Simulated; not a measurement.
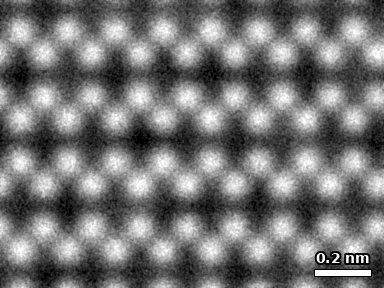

Z-contrast image of Ir (P6_3/mmc, No. 194) along [201]. Simulated incoherent Z contrast: every atom adds Z^1.8 spread by a probe of 0.80 Å full width; channelling and multiple scattering are left out. The display is stretched by a gamma of 0.65; percentages refer to the linear signal. Shot noise and the speckle of an amorphous layer were added. Structure used: the end point of a relaxation with DFT, RPBE, plane waves (420 eV) with PAW, scalar-relativistic; the starting structure was generated, so it need not be a known form of this composition.

Describe what the image shows.

The columns repeat on a centred rectangular net of 1.74 × 4.78 Å (plane group c2mm). All columns are alike (Ir). The shortest distance between visible columns is 1.18 Å in projection. Along the beam the structure repeats every 7.11 Å (by the cell; the image doesn't show it).

Time and hardware: the RPBE relaxation behind this (2 atoms in its input) needed 5.9 s on 2 threads of Intel Xeon Platinum 8488C (Sapphire Rapids). The host was shared, so the time is rough. The program was a development build.
